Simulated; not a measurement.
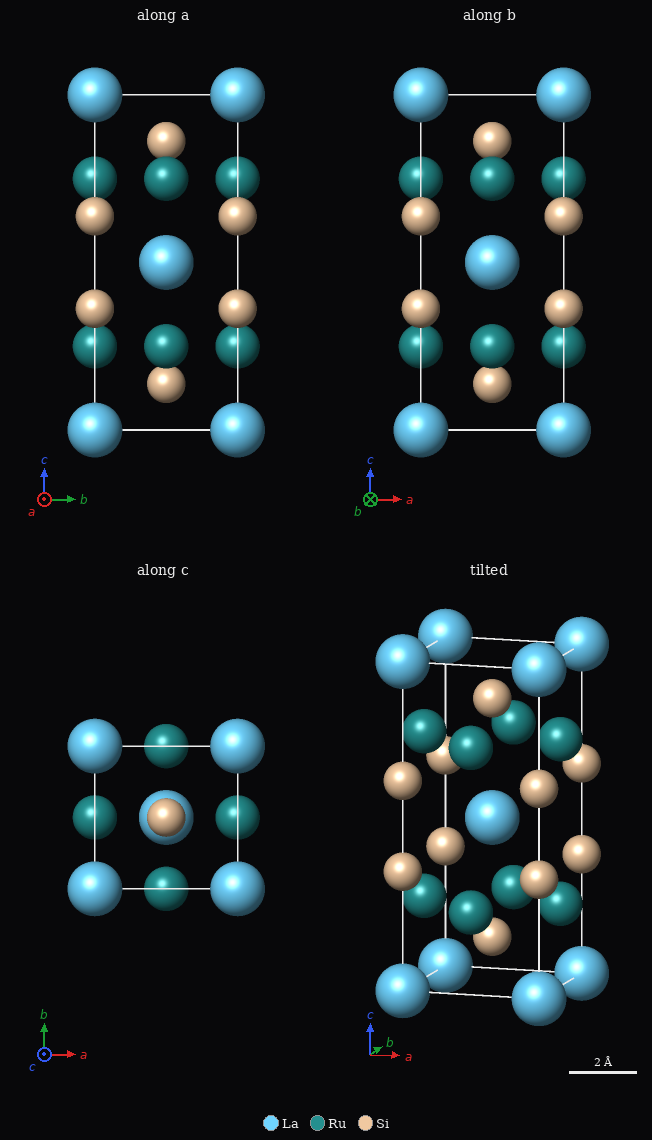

Shown here is a spheres-only view of the crystal, taken along the a axis, along the b axis, along the c axis and slightly off an axis. Lines trace the edges of the conventional unit cell.

Lattice parameters: a = 4.2949 Å, b = 4.2949 Å, c = 10.0850 Å, α = 90.000°, β = 90.000°, γ = 90.000°.

**From the views, write a CIF in P1 with every atom of the cell, with free fractional coordinates to two decimals.**

```cif
data_structure
_symmetry_space_group_name_H-M 'P 1'
_symmetry_Int_Tables_number 1
_cell_length_a 4.2949
_cell_length_b 4.2949
_cell_length_c 10.0850
_cell_angle_alpha 90.000
_cell_angle_beta 90.000
_cell_angle_gamma 90.000
_cell_volume 186.03
loop_
_atom_site_label
_atom_site_type_symbol
_atom_site_fract_x
_atom_site_fract_y
_atom_site_fract_z
_atom_site_occupancy
La1 La 0.00 0.00 0.00 1
Ru1 Ru 0.00 0.50 0.25 1
Ru2 Ru 0.50 0.00 0.25 1
Si1 Si 0.00 0.00 0.36 1
Si2 Si 0.50 0.50 0.14 1
La2 La 0.50 0.50 0.50 1
Ru3 Ru 0.50 0.00 0.75 1
Ru4 Ru 0.00 0.50 0.75 1
Si3 Si 0.50 0.50 0.86 1
Si4 Si 0.00 0.00 0.64 1
```

The model was built from a structure type known for this compound. Earlier steps of the study may have refined or changed the cell and positions. The program was used for an electronic-structure calculation on it.

At this level of theory the cell isn't at rest (stretched, at -5 GPa), so its distances can differ from those at equilibrium, the more so the softer the solid.

Timing: the PBE single point with spin-orbit coupling behind this (5 atoms in its input) took 19 s of wall time on 8 threads of Intel Xeon at 2.5 GHz (Skylake/Cascade Lake), with a peak memory of 1.4 GiB. Command: `dft run input.yaml --threads 8 --pin off --max-ram 15360MiB --backend cpu --events-out ev --progress --plain --runs-dir out`. The host was shared with other jobs. The program was a development build.
